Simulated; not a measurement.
The input:

```
crystal:
  lattice:
    - [1.795481, 3.109865, 0.0]
    - [-1.795481, 3.109865, 0.0]
    - [0.0, 0.0, 5.654502]
  atoms:
    - { symbol: Hg, position: [0.33333, 0.33334, 0.25] }
    - { symbol: Hg, position: [0.66666, 0.66667, 0.75] }
  symmetry: { tolerance: 0.0003 }
kpoints:
  mp_grid: { grid: [11, 11, 6], shift: [0, 0, 0] }
  band_path:
    path:
      - [0.0, 0.0, 0.0]
      - [0.5, 0.0, 0.0]
      - [0.66666667, 0.33333333, 0.0]
      - [0.0, 0.0, 0.0]
      - [0.0, 0.0, 0.5]
      - [0.5, 0.0, 0.5]
      - [0.66666667, 0.33333333, 0.5]
      - [0.0, 0.0, 0.5]
      - [0.5, 0.0, 0.5]
      - [0.5, 0.0, 0.0]
      - [0.66666667, 0.33333333, 0.5]
    npoints: 6
magnetization:
  spin_polarized: false
scf:
  occupations: { method: fermi_dirac }
  lower_state_search: "off"
  max_iter: 200
hamiltonian:
  pseudopotentials: { kind: paw }
  xc: pbe
basis:
  ecutwfc: 420
  fft_grid_basis: typed
output:
  forces: true
  stress: true
  eigenvalues: true
  bader: true
  populations: true
  elf: true
  write_potential: true
  volumetric_format: npy
  dos:
    e_range: [-12, 8]
    de: 0.05
    projected: { site_lists: { Hg: [Hg] } }
checkpoint:
  read: saved_state
```

Command:
```bash
dft run input.yaml --threads 1 --pin off --max-ram 2560MiB --backend cpu --events-out ev --progress --plain --runs-dir out
```

What does the calculation give for the electronic structure? The path is Γ–M–K–Γ–A–L–H–A–L–M–H.

The bands leave a gap. The gap along this path is 0.31 eV and indirect, from the valence-band top between K and Γ to the conduction-band bottom at Γ; the smallest direct gap is 1.33 eV, between L and M. The direct gaps are 2.60 eV at H, 1.83 eV at L and 2.80 eV at K.

The structure was built from a prototype or by substitution, so it need not be a known phase. Spin-orbit coupling is left out, which matters for Hg.

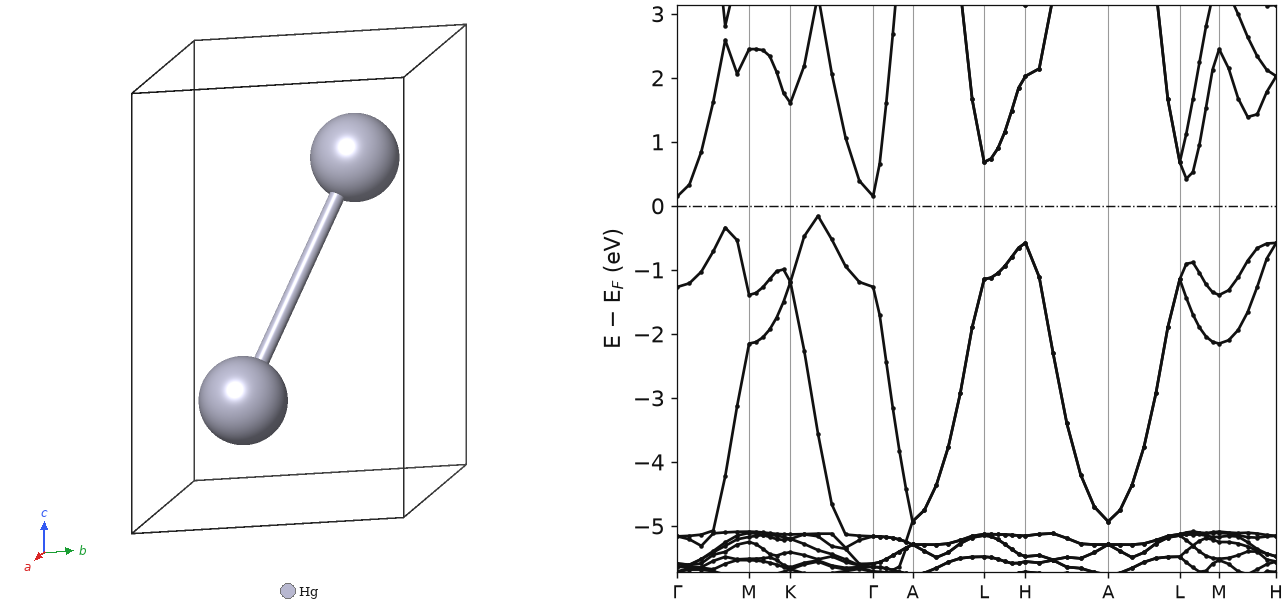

Band structure, beside the structure. Energies are counted from the Fermi level, put mid-gap where there is a gap. The path runs straight from each named point to the next. The path has few k points, so lines between them are rough.

Time and hardware: the run behind this (2 atoms in its input) needed 12 s of wall time on one thread (processor not recorded). The program was a development build.
